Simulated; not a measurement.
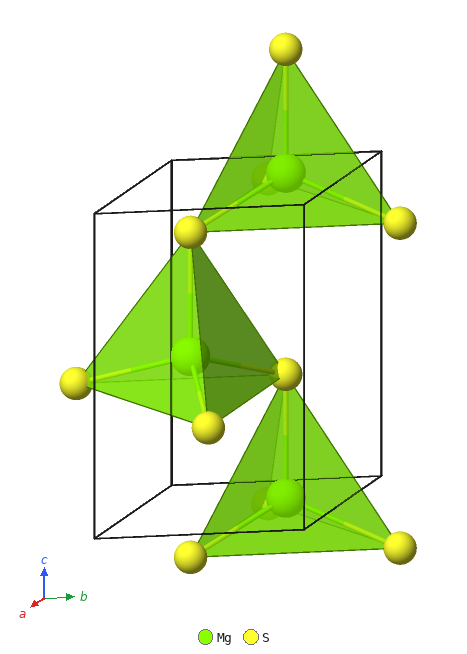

Drawn in the polyhedral manner and seen slightly off an axis. Thin lines show the unit cell, with boundary atoms drawn in all their periodic places. Some atoms of the next cells are drawn as well.

MgS, a = 4.029 Å, b = 4.055 Å, c = 6.454 Å, α = 90.00°, β = 90.00°, γ = 120.64°. Strictly the space group is P2_1 (No. 4, within 0.01 Å). It is a distorted form of a primitive hexagonal structure, space group P6_3mc (No. 186) within 0.25 Å: wurtzite. Its origin is a structure type filled with these elements by a generator (whether the compound takes this form wasn't checked). The cell was then strained or its atoms displaced on purpose. A calculation with the program used it as input.

This one geometry was computed with an electronic-structure code (DFT, plane waves, PAW) at three levels of theory: r2SCAN, HSE06 and PBE. It was relaxed with r2SCAN and then strained.

### How does the band gap change with the level of theory?

PBE: a gap of 3.47 eV, direct; r2SCAN: a gap of 4.15 eV, direct; HSE06: a gap of 4.53 eV, direct.

### Collect the results in a table.

| level | cutoff (eV) | k-mesh of the run's cell | gap (eV) | pressure (GPa) |
| --- | --- | --- | --- | --- |
| r2SCAN | 500 | 12×12×4 | 4.15 | 0.0 |
| HSE06 | 420 | 6×6×4 | 4.53 | 0.0 |
| PBE | 420 | 12×12×4 | 3.47 | 1.1 |

Gaps are taken on the k-mesh, the band path or extra points of each run.

Wall-clock times with 4 atoms in the input: PBE single point, 45 s; r2SCAN single point, 81 s; HSE06 single point, 12 min. They ran on 2 threads (processor not recorded). Launch command: `dft run input.yaml --threads 2 --pin off --max-ram 2211MiB --backend cpu --events-out ev --progress --plain --runs-dir out`. Each time covers all that its run computed. The program was a development build.
